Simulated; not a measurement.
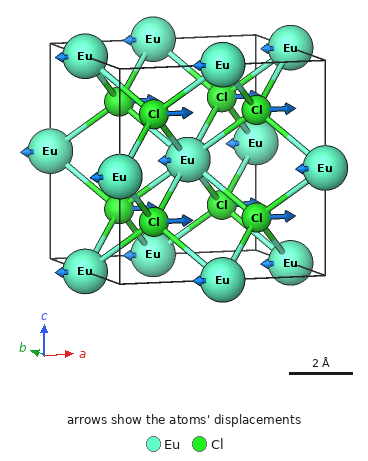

One vibrational mode of solid EuCl$_{2}$ (a generated structure) at the zone centre. The blue arrows give the relative displacements of the atoms. Style: ball-and-stick. Shown: the conventional cell (4 times the calculation's cell), slightly off an axis. Lengths and directions refer to the drawn axes.

Theory: DFT PBE, scalar-relativistic, plane waves, PAW. Settings: plane-wave cutoff 420 eV; k-point mesh 8 × 8 × 8; occupations gaussian; smearing width 0.02 eV; collinear spin.

Frequencies are those without the non-analytic (LO–TO) term.

Give the symmetry, activity and frequency of this mode.

This is the T₁u mode (triply degenerate; one member of the set is drawn) at 109 cm⁻¹, the lowest optical level, infrared-active by symmetry. The Cl sublattice moves against the Eu sublattice, along a; the kinetic energy is shared as Cl 68 %, Eu 32 %. Its infrared intensity is 9.7 (D/Å)²/amu for the set. The value is the transverse one; the longitudinal partner lies at 186 cm⁻¹.

Limits of the set-up: 4f states are treated without a Hubbard U.

Cost: the PBE phonon run behind this took 11 min of wall time on one thread of Arm Neoverse V1, with a peak memory of 1.5 GiB. Launch command: `dft run input.yaml --threads 1 --pin off --max-ram 2048MiB --backend cpu --events-out ev --progress --plain --runs-dir out`. The host was shared with other jobs. The program was a development build.
